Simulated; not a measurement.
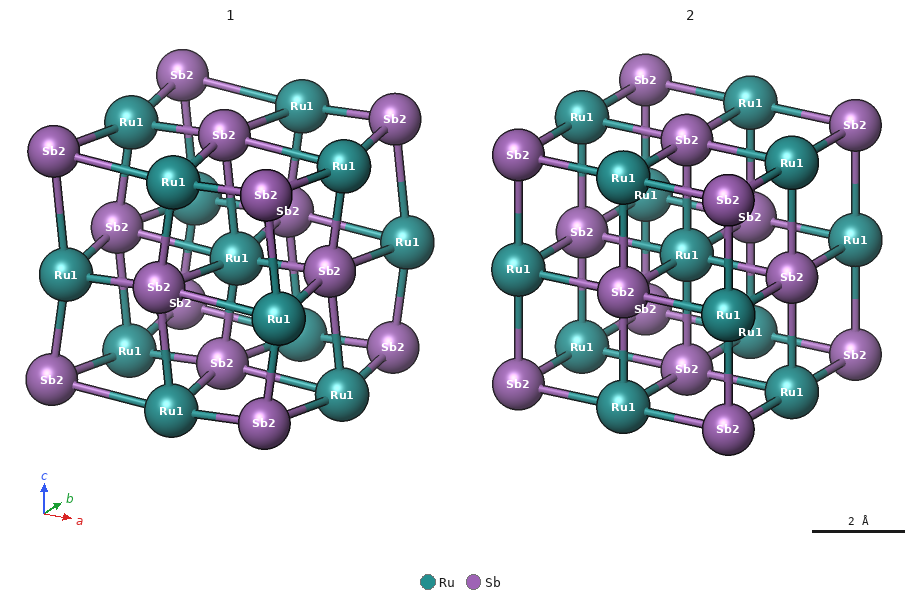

Two geometries of solid SbRu (built on the rocksalt type): one is the relaxed structure, the other was perturbed away from it. Style: ball-and-stick. Shown: the conventional cell (4 times the calculation's cell), from a free direction. Lengths and directions refer to the drawn axes.

The calculation used DFT PBE, scalar-relativistic, plane waves, PAW. Settings: plane-wave cutoff 420 eV; k-point mesh 12 × 12 × 12; occupations gaussian; smearing width 0.05 eV; no spin polarisation.

Q: Which one is perturbed?

A: Structure 1 is the perturbed one. The cell is strained by +1.6 % along [3 2 1], −0.3 % along [2 −2 −1], −0.9 % along [0 1 −2] (volume +0.4 %) and atoms are displaced by 0.18 Å relative to the cell: Ru1 0.18 Å along [3 1 −2], Sb2 0.18 Å along [−3 −1 2]. No relaxation follows. Some distances before and after: Ru–Sb 2.692 → 2.428 to 3.017 Å. The space group (tolerance 0.01 Å) goes from Fm-3m (No. 225) to P1 (No. 1). The energy rises by 122 meV per atom. The pressure goes from 0.1 to 7.3 GPa. The principal stresses (compression positive) are 16.8 GPa roughly along [3 0 1], 6.3 GPa roughly along [−1 0 3], −1.1 GPa roughly along b. The largest forces, 1.8 eV/Å, act on Ru1 and Sb2; on Sb2 it points roughly along [2 0 −1]. The forces point straight back along the displacements (cosine −1.00). Both are metals.

Time and hardware: of two timed runs behind this (PBE single point; inputs of 2 atoms), the shorter took 1.7 s of wall time and the longer 31 s, on 2 threads of Arm Neoverse V1. Launch command: `dft run input.yaml --threads 2 --pin off --max-ram 2662MiB --backend cpu --events-out ev --progress --plain --runs-dir out`. The hosts were shared, and the program was a development build.
